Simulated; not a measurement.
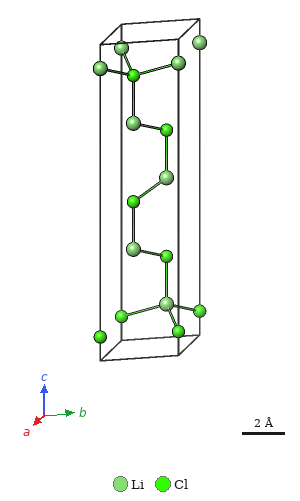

Phonons of a crystal of LiCl (a generated structure), space group P3m1 (No. 156), at the zone centre. A ball-and-stick model of the cell of the calculation, seen slightly off an axis.

Computed with DFT PBE, scalar-relativistic, plane waves, PAW. Set-up: plane-wave cutoff 420 eV; k-point mesh 6 × 6 × 2; occupations fixed; no spin polarisation.

Frequencies are those without the non-analytic (LO–TO) term.

Q: Which optical modes does it have, at what frequencies, and is it stable there?

A: The calculation's cell holds 10 atoms, so there are 27 optical modes, in 18 levels. The optical modes span 9E + 9A₁. No level is unstable.

| level | symmetry | frequency (cm⁻¹) | activity |
| --- | --- | --- | --- |
| 1 | E | 43 | infrared- and Raman-active |
| 2 | E | 43 | infrared- and Raman-active |
| 3 | E | 68 | infrared- and Raman-active |
| 4 | E | 69 | infrared- and Raman-active |
| 5 | A₁ | 101 | infrared- and Raman-active |
| 6 | A₁ | 102 | infrared- and Raman-active |
| 7 | A₁ | 174 | infrared- and Raman-active |
| 8 | A₁ | 175 | infrared- and Raman-active |
| 9 | A₁ | 298 | infrared- and Raman-active |
| 10 | E | 300 | infrared- and Raman-active |
| 11 | E | 301 | infrared- and Raman-active |
| 12 | E | 302 | infrared- and Raman-active |
| 13 | E | 304 | infrared- and Raman-active |
| 14 | E | 307 | infrared- and Raman-active |
| 15 | A₁ | 372 | infrared- and Raman-active |
| 16 | A₁ | 377 | infrared- and Raman-active |
| 17 | A₁ | 404 | infrared- and Raman-active |
| 18 | A₁ | 406 | infrared- and Raman-active |

The displacement patterns (one member of each degenerate set), 6 of the levels:

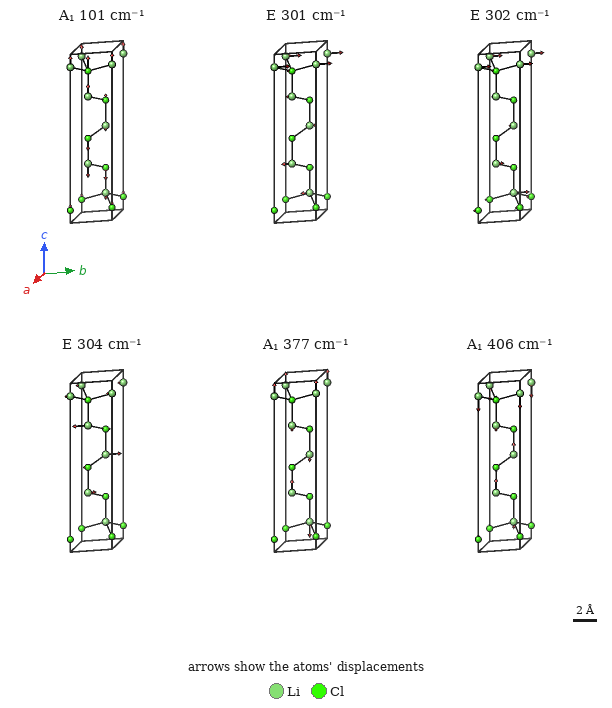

Cost: the PBE phonon run behind this took 21 min (wall time) on one thread of Arm Neoverse V1, with a peak memory of 1.1 GiB. Command: `dft run input.yaml --threads 1 --pin off --max-ram 2560MiB --backend cpu --events-out ev --progress --plain --runs-dir out`. The host was shared, so the time is rough. The program was a development build.
